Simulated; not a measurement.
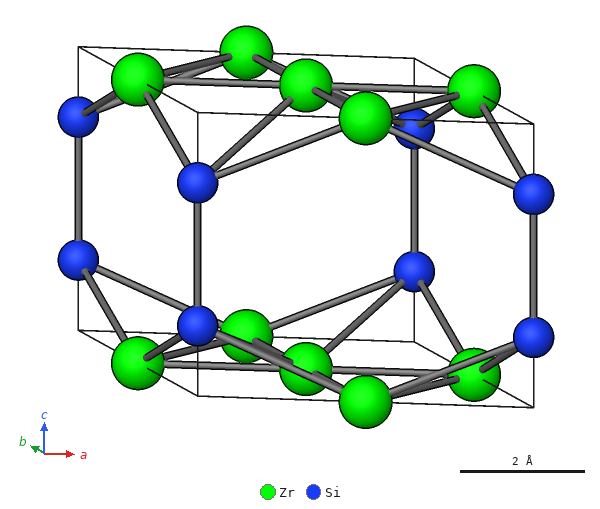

The image is a ball-and-stick drawing of a crystal, viewed slightly off an axis. The lines enclose the conventional unit cell; boundary atoms appear with their images. Cell: a = 5.53 Å, b = 5.53 Å, c = 4.71 Å, α = 90.00°, β = 90.00°, γ = 120.00°.

The cell started as a random cell made by a generator, so it need not be a real form of the compound. Earlier steps of the study may have refined or changed the cell and positions. It was run through an electronic-structure code as a DFT input.

Question: What can be read from this drawing?

Answer: The material is Zr3Si2. The atoms follow space group P6/mmm (No. 191); the Bravais lattice is primitive hexagonal. It has 5 atoms to the cell (3 Zr, 2 Si). Zr is surrounded by four Zr and four Si (about 2.8 Å to Zr, 3.0 Å to Si). Si bonds to six Zr and two Si (about 3.0 Å to Zr, 2.4 Å to Si). The bonds build a three-dimensional framework.

All computed values are from DFT PBE, scalar-relativistic, plane waves, PAW. Settings: a plane-wave cutoff of 420 eV, a 12×12×8 mesh of k-points, Gaussian smearing of 0.1 eV, no spin polarisation.

Question: Classify it as metallic or gapped, with the value.

Answer: No gap: in this calculation bands cross the Fermi level.

Question: What does a Bader analysis give?

Answer: Zr +0.58 e; Si -0.87 e.

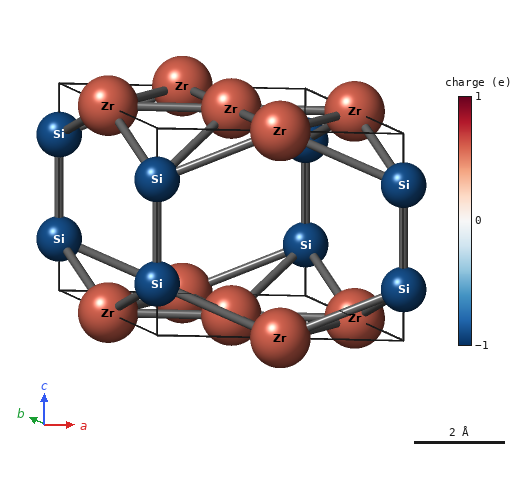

The atoms coloured by those charges. The run's cell of 5 atoms is drawn.

Question: Has the structure come to rest?

Answer: Yes. All forces vanish to within 0.01 eV/Å. The pressure is 0.0 GPa, close to zero.

Run time: the PBE single point behind this (5 atoms in its input) took 2.9 min on one thread of Intel Xeon at 2.5 GHz (Skylake/Cascade Lake), with a peak memory of 0.72 GiB. The command was `dft run input.yaml --threads 1 --pin off --max-ram 2560MiB --backend cpu --events-out ev --progress --plain --runs-dir out`. The host was shared with other jobs. The program was a development build.
